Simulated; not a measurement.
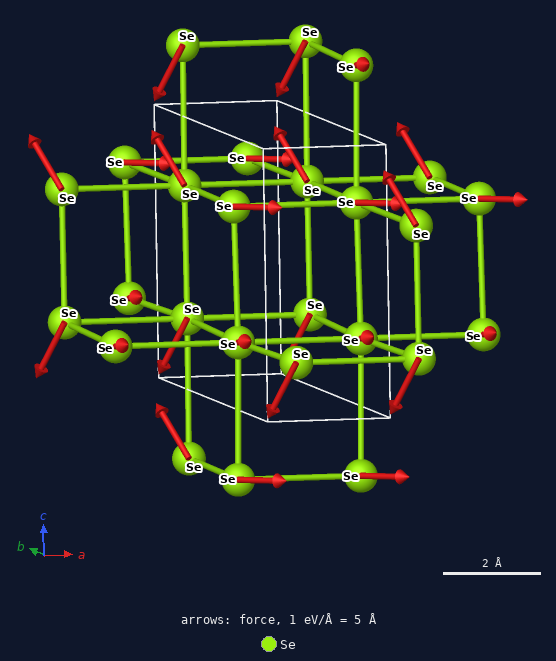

Starting geometry of a crystal of Se (a generated structure, set up in P1) (coarse preliminary run) with the computed forces as red arrows. A ball-and-stick model of the cell of the calculation, seen slightly off an axis.

Level of theory: DFT PBE, scalar-relativistic, plane waves, PAW. Settings: plane-wave cutoff 420 eV; k-point mesh 8 × 4 × 4; occupations gaussian; smearing width 0.2 eV; no spin polarisation; cell and atoms relaxed; force threshold 0.025 eV/Å; at most 60 steps.

**What follows when this structure is relaxed?**

It isn't relaxed: the largest force vector, on a Se atom, is 0.30 eV/Å. The atoms end up moving mostly along the starting forces (cosine between the two patterns 0.90). The energy falls by 15.3 meV per atom in 9 accepted moves (13 points after the start). Largest force component: 0.25 eV/Å at the start, 0.0011 eV/Å at the end. Pressure: −0.54 GPa at the start and 0.03 GPa at the end. The line search rejected the trial steps at points 4, 5, 7 of the run, counted from 0. The SCF was repeated once at an unchanged geometry on a basis and grid sized afresh for the cell, which shifted the energy by less than 0.05 meV per atom at most. A Se atom moves most relative to the cell: 0.073 Å roughly along [3 −1 0]. The drawn cell changes as follows: a 2.797 → 2.728 Å (−2.5 %), b 5.743 → 5.697 Å (−0.8 %), c 5.744 → 5.902 Å (+2.8 %), α 87.6° → 90.0°, β 92.4° → 90.0°, γ 89.4° → 90.0°; the volume changes by −0.4 %. Some distances before and after: Se–Se 2.800 → 2.951 Å, Se–Se 2.955 → 2.849 Å, Se–Se 2.858 → 2.951 Å, Se–Se 2.929 → 2.849 Å. Bond angles that change, for instance: Se–Se–Se 86.4° → 90.1°, Se–Se–Se 176.7° → 180.0°, Se–Se–Se 87.3° → 90.0°. The space group (tolerance 0.01 Å) goes from P1 (No. 1) to Pmmm (No. 47).

Timing: the PBE cell relaxation behind this (4 atoms in its input) took 4.2 min of wall time on one thread of Arm Neoverse V2, with a peak memory of 0.43 GiB. Launch command: `dft run input.yaml --threads 1 --pin off --max-ram 2560MiB --backend cpu --events-out ev --progress --plain --runs-dir out`. The host was shared, and the program was a development build.
